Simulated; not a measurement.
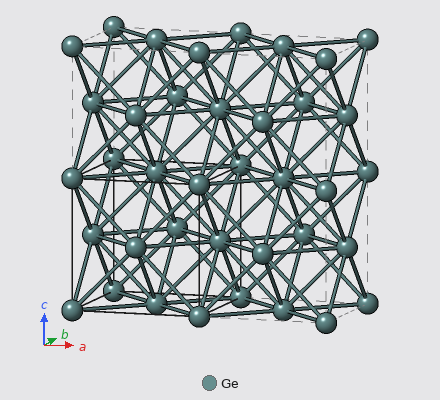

The structure; the drawing may span several cells.

Structure (in its standard cell), the end point of a relaxation with DFT, PBE, plane waves (420 eV) with PAW, scalar-relativistic; the starting structure was generated, so it need not be a known form of this composition:

```yaml
crystal:
  lattice:
    - [4.27702, 0.00000, 0.00000]
    - [0.00000, 4.27702, 0.00000]
    - [0.00000, 0.00000, 4.27702]
  atoms:
    - { symbol: Ge, position: [0.00000, 0.00000, 0.00000] }
    - { symbol: Ge, position: [0.00000, 0.50000, 0.50000] }
    - { symbol: Ge, position: [0.50000, 0.00000, 0.50000] }
    - { symbol: Ge, position: [0.50000, 0.50000, 0.00000] }
```

**What does the kinematic electron diffraction pattern along [110] look like at 200 kV (B = 0.5 Å²)?**

The spots form a centred rectangular net with both shortest vectors at d = 2.47 Å, 70.5° apart. They are -1 1 -1 and -1 1 1. The pattern has symmetry 2mm. The lattice centring (F) removes all reflections that break h + k = 2n, h + l = 2n.

Strongest reflections with d > 0.80 Å, one of each family (|F|² from tabulated Gaussian fits of the electron scattering factors, times a small damping for the curvature of the Ewald sphere):

```json
{"hkl": "1 -1 1", "d (Å)": "2.469", "I (strongest = 100)": "100"}
{"hkl": "0 0 2", "d (Å)": "2.139", "I (strongest = 100)": "76"}
{"hkl": "2 -2 0", "d (Å)": "1.512", "I (strongest = 100)": "36"}
{"hkl": "1 -1 3", "d (Å)": "1.290", "I (strongest = 100)": "25"}
{"hkl": "2 -2 2", "d (Å)": "1.235", "I (strongest = 100)": "22"}
{"hkl": "0 0 4", "d (Å)": "1.069", "I (strongest = 100)": "15"}
```

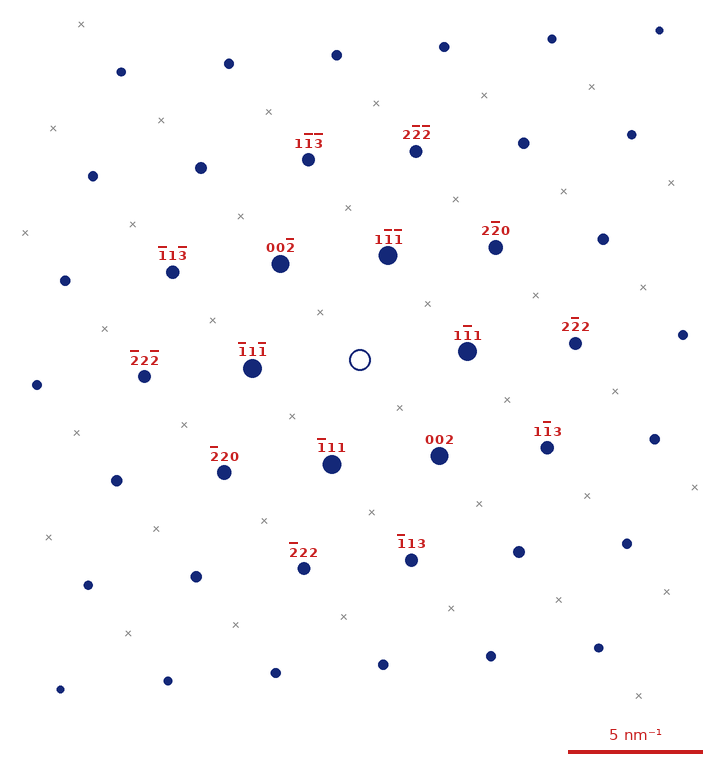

Calculated pattern, seen from the source side with [110] pointing towards the source; crosses mark the places of extinct reflections.

Time and hardware: the PBE relaxation behind this took 7.5 s on one thread of Intel Xeon Platinum 8259CL (Skylake/Cascade Lake). The command was `dft run input.yaml --threads 1 --pin off --max-ram 3584MiB --backend cpu --events-out ev --progress --plain --runs-dir out`. The host was shared with other jobs. The program was a development build.
